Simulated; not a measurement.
# The I–V curve of a HfB2/SiC/HfB2 junction, part 2 of 5

What current flows through HfB2/SiC/HfB2, and is the curve linear and symmetric? Both electrodes are HfB2 AlB2(0001); the barrier is SiC zinc blende(111) (whole bilayers). In the first transport cell, after relaxation, the nearest pair of electrode and barrier is Hf–C at 2.19 Å, along the normal, at the lower face and Hf–Si at 2.87 Å, along the normal, at the upper one. All share a net of side 3.15 Å, which strains the lower electrode by +0.0 % and the barrier by +1.7 %, against typed lattice constants near PBE's. The first steps treat the bulk electrodes alone.

PBE DFT, plane waves, PAW files (the session's first sound run).

So far: The structure; Layer spacing of the electrode.

**3. Relaxing the interfaces**

System of this step: HfB2/SiC/HfB2. The cell holds 18 atoms: 8 B, 4 Hf, 3 C and 3 Si. Its edges and angles: a = 3.150 Å, b = 3.150 Å, c = 37.562 Å, α = 90.0°, β = 90.0°, γ = 120.0°. Vacuum lies along c.

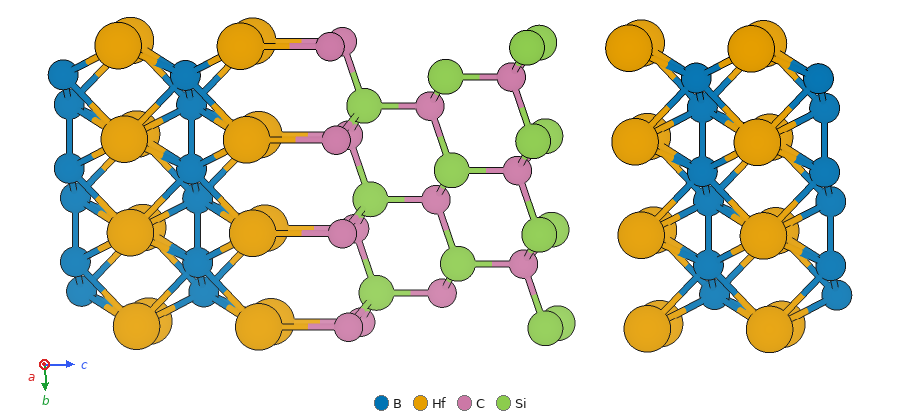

The cell of this step (boron blue, hafnium orange, carbon pink, silicon green). Bonds to atoms that aren't drawn are left out. 1×3×1 cells are drawn. Some periodic images of atoms are drawn too.

Tunnelling depends exponentially on distance, so the interfaces are relaxed first. A short slab in vacuum serves: only the barrier and the layers next to it are taken over, and later cells can add or drop layers in the barrier's middle. The dipole correction removes the field that unlike faces would set up across the vacuum.

The input, input.yaml:

```yaml
crystal:
  lattice:
    - [3.15, 0.0, 0.0]
    - [-1.575, 2.7279800219, 0.0]
    - [0.0, 0.0, 37.5617940727]
  atoms:
    - { symbol: B, position: [0.33333333, 0.66666667, 0.212982372] }
    - { symbol: B, position: [0.66666667, 0.33333333, 0.212982372] }
    - { symbol: Hf, position: [0.0, 0.0, 0.259439152] }
    - { symbol: B, position: [0.33333333, 0.66666667, 0.3058959319] }
    - { symbol: B, position: [0.66666667, 0.33333333, 0.3058959319] }
    - { symbol: Hf, position: [0.0, 0.0, 0.3523527118] }
    - { symbol: C, position: [0.0, 0.0, 0.4205070708] }
    - { symbol: Si, position: [0.33333333, 0.66666667, 0.4371368352] }
    - { symbol: C, position: [0.33333333, 0.66666667, 0.4870261284] }
    - { symbol: Si, position: [0.66666667, 0.33333333, 0.5036558928] }
    - { symbol: C, position: [0.66666667, 0.33333333, 0.553545186] }
    - { symbol: Si, position: [0.0, 0.0, 0.5701749504] }
    - { symbol: Hf, position: [0.0, 0.0, 0.6476472882] }
    - { symbol: B, position: [0.33333333, 0.66666667, 0.6941040681] }
    - { symbol: B, position: [0.66666667, 0.33333333, 0.6941040681] }
    - { symbol: Hf, position: [0.0, 0.0, 0.740560848] }
    - { symbol: B, position: [0.33333333, 0.66666667, 0.787017628] }
    - { symbol: B, position: [0.66666667, 0.33333333, 0.787017628] }
kpoints:
  mp_grid: { grid: [8, 8, 1] }
scf:
  occupations: { method: fermi_dirac, width: 0.1 }
  max_iter: 150
hamiltonian:
  xc: pbe
efield:
  axis: 3
  dipole_correction: true
relax:
  f_tol: 0.04
  max_steps: 60
output:
  forces: true
```

Launch:

```bash
dft run input.yaml --threads 8 --pin off --max-ram 16384MiB --backend cpu --events-out ev --progress --plain --runs-dir out
```

Numbers of over 12 decimals in the logs are rounded to 6 here.

What it wrote:

```text
[...]
Crystal: 18 atoms, lattice volume = 322.774 Å³
Basis set: ecut = 420 eV, 6269 PW (Γ), exchange–correlation on 48×48×512 points (8 copies of the dense FFT grid, shifted against one another)
Bands: 94, of which v1, the nominal top of the filled ones, is band 76 counted from 1 (75 counted from 0)
Symmetry: 6 space group operations
[...]
k-points: 10 of 64 (time reversal used)
[...]
SCF iter   1: F=—  HF=-66797.911144 eV  |F-HF|=—  |Δ(HF+E_count)|=         —  Δρ=1.21e-2  dr2=2.73e1  ethr=1.77e-3  p=0.012 e·Å  D=6.46e-3 V/Å  ΔV_dip=-0.24 eV  dr2_dipole=9.54e-1  V_vac-E_F(+/−)=5.79/6.03 eV  ⟨swp⟩=7.3  Hψ=4373  notcnv=0  defer=38
efield: sawtooth ramp at fractional position 0.9500 (placed from the atoms, in the widest stretch of the axis that holds none; the zero of the levels goes with the place), width 0.1000; the density the first Hamiltonian is built on has a dipole p = 0.012 e·Å; the dipole correction subtracts the counter field D = 6.46e-3 V/Å, which shifts the + side's vacuum level by -0.24 eV against the − side's; the planar-averaged density in the ramp window peaks in size at 1.2e-4 e/Å³
[...]
SCF iter   2: F=—  HF=-66797.608299 eV  |F-HF|=—  |Δ(HF+E_count)|=   3.03e-1  Δρ=5.72e-3  dr2=7.30e0  ethr=1.77e-3  p=-0.010 e·Å  D=-5.75e-3 V/Å  ΔV_dip=0.22 eV  dr2_dipole=8.20e0  V_vac-E_F(+/−)=6.40/6.19 eV  ⟨swp⟩=2.5  Hψ=1203  notcnv=0  defer=56
[...]
SCF iter   7: F=-66797.545601 eV  HF=-66797.545616 eV  |F-HF|=1.54e-5  |Δ(HF+E_count)|=   5.11e-6  Δρ=2.55e-5  dr2=1.61e-5  ethr=2.63e-8  p=0.001 e·Å  D=4.92e-4 V/Å  ΔV_dip=-0.02 eV  dr2_dipole=8.03e-7  V_vac-E_F(+/−)=6.22/6.24 eV  ⟨swp⟩=5.4  Hψ=3769  notcnv=0
SCF 1 converged in 7 iterations: F = -66797.545601 eV  dr2 = 1.61e-5
[...]
relax step   1: F+E_penalty+E_count = -66797.54560068 eV  Δ(F+E_penalty+E_count) = +0.000e0 eV  max|allowed force component| = 1.791e0 eV/Å  Δτ_max = 0.0000 Å  (7 SCF iters, dr2 threshold 4.00e-5 eV, accepted)
[...]
SCF iter   1: F=—  HF=-66798.317875 eV  |F-HF|=—  |Δ(HF+E_count)|=         —  Δρ=1.37e-2  dr2=2.41e0  ethr=1.53e-3  p=0.001 e·Å  D=4.92e-4 V/Å  ΔV_dip=-0.02 eV  dr2_dipole=5.30e-1  V_vac-E_F(+/−)=6.17/6.19 eV  ⟨swp⟩=1.1  Hψ=3568  notcnv=0  defer=44
efield: sawtooth ramp at fractional position 0.9500 (handed on by an earlier solve), width 0.1000; the density the first Hamiltonian is built on has a dipole p = 0.001 e·Å; the dipole correction subtracts the counter field D = 4.92e-4 V/Å, which shifts the + side's vacuum level by -0.02 eV against the − side's; the planar-averaged density in the ramp window peaks in size at 3.0e-7 e/Å³
[...]
SCF iter   2: F=—  HF=-66798.172660 eV  |F-HF|=—  |Δ(HF+E_count)|=   1.45e-1  Δρ=8.19e-3  dr2=4.82e-1  ethr=1.53e-3  p=-0.002 e·Å  D=-1.15e-3 V/Å  ΔV_dip=0.04 eV  dr2_dipole=2.04e-4  V_vac-E_F(+/−)=6.10/6.06 eV  ⟨swp⟩=2.9  Hψ=1580  notcnv=0  defer=44
[...]
SCF iter   7: F=-66798.065618 eV  HF=-66798.065652 eV  |F-HF|=3.43e-5  |Δ(HF+E_count)|=   6.04e-5  Δρ=5.24e-5  dr2=4.27e-5  ethr=6.58e-8  p=-0.001 e·Å  D=-3.55e-4 V/Å  ΔV_dip=0.01 eV  dr2_dipole=2.30e-9  V_vac-E_F(+/−)=6.06/6.04 eV  ⟨swp⟩=4.3  Hψ=4425  notcnv=0
SCF 2 converged in 7 iterations: F = -66798.065618 eV  dr2 = 4.27e-5
[...]
relax step   2: F+E_penalty+E_count = -66798.06561754 eV  Δ(F+E_penalty+E_count) = -5.200e-1 eV  max|allowed force component| = 5.374e-1 eV/Å  Δτ_max = 0.1944 Å  (7 SCF iters, dr2 threshold 1.00e-4 eV, accepted)
[...]
SCF iter   8: F=-66798.181625 eV  HF=-66798.181624 eV  |F-HF|=9.37e-7  |Δ(HF+E_count)|=   1.03e-6  Δρ=3.39e-5  dr2=5.02e-6  ethr=1.19e-8  p=0.000 e·Å  D=9.67e-5 V/Å  ΔV_dip=-0.00 eV  dr2_dipole=2.72e-8  V_vac-E_F(+/−)=6.02/6.02 eV  ⟨swp⟩=5.0  Hψ=4351  notcnv=0
SCF 3 converged in 8 iterations: F = -66798.181625 eV  dr2 = 5.02e-6
relax step   3: F+E_penalty+E_count = -66798.18162536 eV  Δ(F+E_penalty+E_count) = -1.160e-1 eV  max|allowed force component| = 4.402e-1 eV/Å  Δτ_max = 0.1999 Å  (8 SCF iters, dr2 threshold 1.81e-5 eV, accepted)
[...]
relax step   4: F+E_penalty+E_count = -66798.20273732 eV  Δ(F+E_penalty+E_count) = -2.111e-2 eV  max|allowed force component| = 1.156e-1 eV/Å  Δτ_max = 0.1120 Å  (8 SCF iters, dr2 threshold 1.75e-5 eV, accepted)
SCF iter   1: F=—  HF=-66798.207838 eV  |F-HF|=—  |Δ(HF+E_count)|=         —  Δρ=1.52e-3  dr2=1.28e-1  ethr=6.47e-4  p=-0.001 e·Å  D=-3.63e-4 V/Å  ΔV_dip=0.01 eV  dr2_dipole=6.55e-3  V_vac-E_F(+/−)=6.03/6.01 eV  ⟨swp⟩=2.0  Hψ=1277  notcnv=0  defer=60
[...]
SCF iter   8: F=-66798.204796 eV  HF=-66798.204796 eV  |F-HF|=1.28e-8  |Δ(HF+E_count)|=   8.83e-8  Δρ=2.75e-6  dr2=5.29e-8  ethr=6.58e-11  p=-0.000 e·Å  D=-1.66e-4 V/Å  ΔV_dip=0.01 eV  dr2_dipole=1.30e-9  V_vac-E_F(+/−)=6.02/6.02 eV  ⟨swp⟩=6.0  Hψ=3915  notcnv=0
SCF 5 converged in 8 iterations: F = -66798.204796 eV  dr2 = 5.29e-8
relax step   5: F+E_penalty+E_count = -66798.20479585 eV  Δ(F+E_penalty+E_count) = -2.059e-3 eV  max|allowed force component| = 3.066e-2 eV/Å  Δτ_max = 0.0191 Å  (8 SCF iters, accepted)
SCF converged after 8 iterations
Free energy (F): -66798.204796 eV
[...]
Internal energy: -66797.970379 eV  (E = F + TS)
E sigma→0 (E₀):  -66798.087588 eV
Entropy (-TS):   -0.234416 eV (-13.023 meV/atom)
Fermi energy:    6.712171 eV
Dipole field:    D = -0.000128 V/Å  (p = -0.000228 e·Å, saw-weighted, corrected)
Work function:   Φ+ = 6.0211 eV   Φ− = 6.0163 eV
Levels:          The Fermi level and band energies are counted from a zero that moves with the ramp; work functions are not
[...]
--- Forces (eV/Å), atoms counted from 1 ---
  atom   1  B     -0.00000000     0.00000000    -0.01569612
  atom   2  B      0.00000000    -0.00000000     0.01846449
  atom   3  Hf    -0.00000000     0.00000000    -0.00687614
  atom   4  B     -0.00000000     0.00000000     0.01913047
  atom   5  B      0.00000000    -0.00000000    -0.01669980
  atom   6  Hf    -0.00000000     0.00000000    -0.00103557
  atom   7  C     -0.00000000     0.00000000    -0.00068000
  atom   8  Si     0.00000000    -0.00000000     0.00866516
  atom   9  C     -0.00000000     0.00000000    -0.01627878
  atom  10  Si     0.00000000    -0.00000000     0.00895279
  atom  11  C     -0.00000000     0.00000000    -0.00415470
  atom  12  Si     0.00000000    -0.00000000    -0.01025327
  atom  13  Hf     0.00000000    -0.00000000     0.01169089
  atom  14  B     -0.00000000     0.00000000    -0.03066046
  atom  15  B      0.00000000    -0.00000000     0.03006449
  atom  16  Hf    -0.00000000    -0.00000000     0.00244241
  atom  17  B     -0.00000000     0.00000000     0.00988993
  atom  18  B      0.00000000    -0.00000000    -0.00692412
  max |Σ_I F_I| component: 4.17e-5 eV/Å
--- Relaxed structure (5 steps of the walk, 5 accepted, 0 SCFs on fresh bases) ---
  F+E_penalty+E_count = -66798.20479585 eV   max|allowed force component| = 3.066e-2 eV/Å
  atoms:
    - { symbol: B, position: [0.333333, 0.666667, 0.221977] }
    - { symbol: B, position: [0.666667, 0.333333, 0.221919] }
    - { symbol: Hf, position: [2.5354744394061955e-18, 0, 0.265185] }
    - { symbol: B, position: [0.333333, 0.666667, 0.312586] }
    - { symbol: B, position: [0.666667, 0.333333, 0.312657] }
    - { symbol: Hf, position: [3.1153009592292797e-18, 0, 0.359412] }
    - { symbol: C, position: [-1.2695079898077775e-18, 0, 0.417630] }
    - { symbol: Si, position: [0.333333, 0.666667, 0.432994] }
    - { symbol: C, position: [0.333333, 0.666667, 0.484117] }
    - { symbol: Si, position: [0.666667, 0.333333, 0.500360] }
    - { symbol: C, position: [0.666667, 0.333333, 0.551070] }
    - { symbol: Si, position: [-9.491694589578156e-19, 0, 0.568024] }
    - { symbol: Hf, position: [-1.4345042182117162e-18, 0, 0.644397] }
    - { symbol: B, position: [0.333333, 0.666667, 0.690306] }
    - { symbol: B, position: [0.666667, 0.333333, 0.690091] }
    - { symbol: Hf, position: [-1.3214945009581643e-18, 0, 0.737566] }
    - { symbol: B, position: [0.333333, 0.666667, 0.780871] }
    - { symbol: B, position: [0.666667, 0.333333, 0.780885] }
```

Wall time 33 s (8 threads of Arm Neoverse N1, shared host); peak memory 1.4 GiB.

The steps of the relaxation:

| step | energy less that of the first step (eV) | largest force component (eV/Å) |
| --- | --- | --- |
| 1 | 0.0000 | 1.7905 |
| 2 | -0.5200 | 0.5374 |
| 3 | -0.6360 | 0.4402 |
| 4 | -0.6571 | 0.1156 |
| 5 | -0.6592 | 0.0307 |

The run keeps the 6 symmetry operations that it works with, so distortions that break them were not tested.

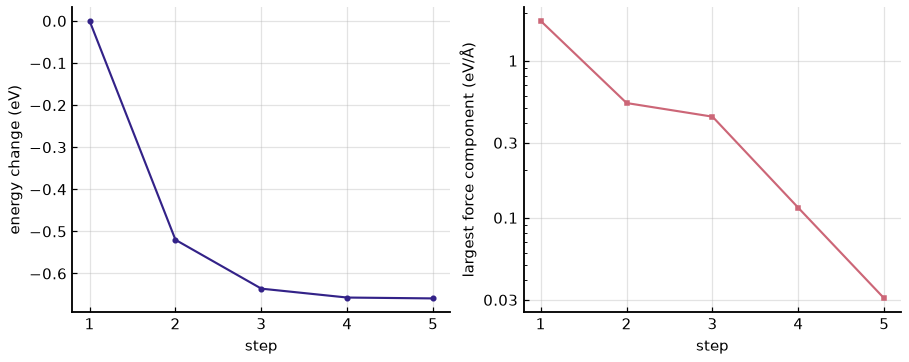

Energy and largest force along the relaxation.

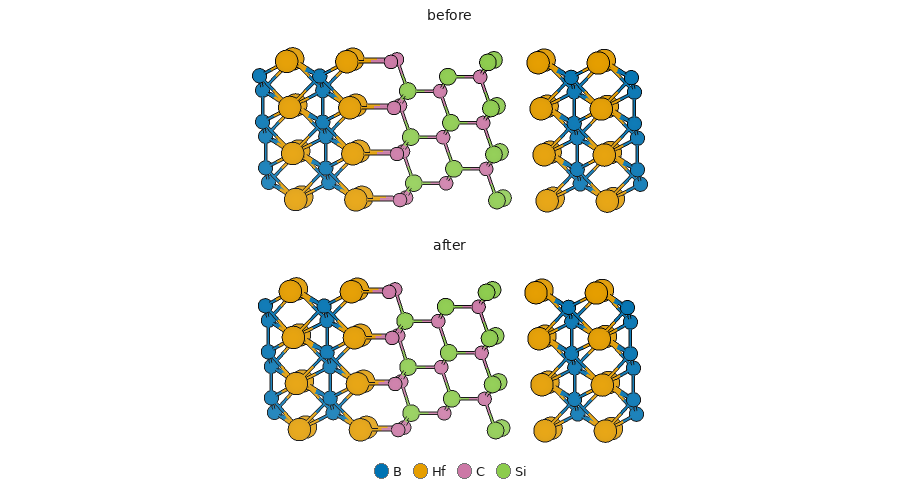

Before and after, at one scale. Bonds to atoms that aren't drawn are left out.

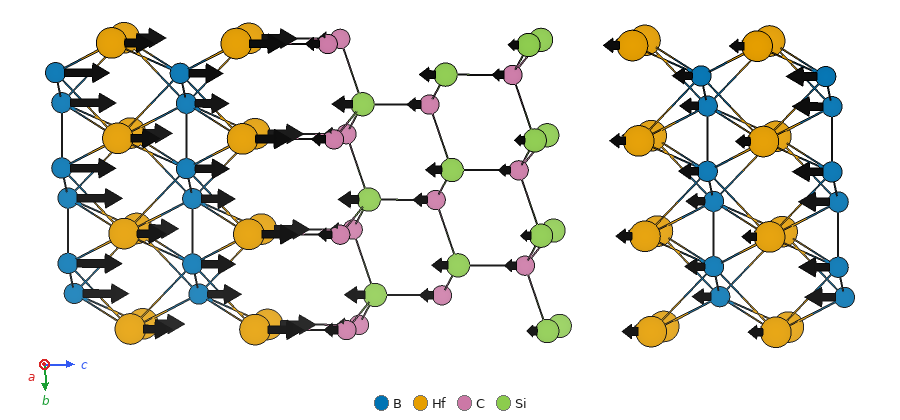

Displacements in the relaxation, exaggerated; the longest in the cell stands for 0.34 Å. Bonds to atoms that aren't drawn are left out. 1×3×1 cells are drawn. Some periodic images of atoms are drawn too.

The atoms that moved most (Å):

| atom | dx | dy | dz | length |
| --- | --- | --- | --- | --- |
| B1 | 0.000 | 0.000 | 0.338 | 0.338 |
| B2 | 0.000 | 0.000 | 0.336 | 0.336 |
| Hf6 | 0.000 | 0.000 | 0.265 | 0.265 |
| B5 | 0.000 | 0.000 | 0.254 | 0.254 |
| B4 | 0.000 | 0.000 | 0.251 | 0.251 |
| B17 | 0.000 | 0.000 | -0.231 | 0.231 |
| B18 | 0.000 | 0.000 | -0.230 | 0.230 |
| Hf3 | 0.000 | 0.000 | 0.216 | 0.216 |

The relaxed structure:

```cif
data_structure
_symmetry_space_group_name_H-M 'P 1'
_symmetry_Int_Tables_number 1
_cell_length_a 3.1500
_cell_length_b 3.1500
_cell_length_c 37.5618
_cell_angle_alpha 90.000
_cell_angle_beta 90.000
_cell_angle_gamma 120.000
_cell_volume 322.77
loop_
_atom_site_label
_atom_site_type_symbol
_atom_site_fract_x
_atom_site_fract_y
_atom_site_fract_z
_atom_site_occupancy
B1 B 0.33333 0.66667 0.22198 1
B2 B 0.66667 0.33333 0.22192 1
Hf3 Hf 0.00000 0.00000 0.26518 1
B4 B 0.33333 0.66667 0.31259 1
B5 B 0.66667 0.33333 0.31266 1
Hf6 Hf 0.00000 0.00000 0.35941 1
C7 C 0.00000 0.00000 0.41763 1
Si8 Si 0.33333 0.66667 0.43299 1
C9 C 0.33333 0.66667 0.48412 1
Si10 Si 0.66667 0.33333 0.50036 1
C11 C 0.66667 0.33333 0.55107 1
Si12 Si 0.00000 0.00000 0.56802 1
Hf13 Hf 0.00000 0.00000 0.64440 1
B14 B 0.33333 0.66667 0.69031 1
B15 B 0.66667 0.33333 0.69009 1
Hf16 Hf 0.00000 0.00000 0.73757 1
B17 B 0.33333 0.66667 0.78087 1
B18 B 0.66667 0.33333 0.78089 1
```

Numbers from this step:

```yaml
free_energy: -66798.2048 eV
fermi_energy: 6.712 eV
work_function_upper_face: 6.021 eV
work_function_lower_face: 6.016 eV
dipole_moment: -2.28e-4 e·Å
dipole_field: -1.28e-4 V/Å
```

The largest force component on a free atom ends at 0.031 eV/Å. The work functions of the outer faces are 6.02 and 6.02 eV.

(Part 2 of 5 ends here.)

[Logs are printed without paths, hosts, clocks, repeated set-up lines and the standing remarks that a program may print on its own settings, such as how far it seeks lower states.]

[Hosts, paths, dates, database ids (printed as entryN), source tags and the programs' standing remarks are cut or masked in the printed files.]
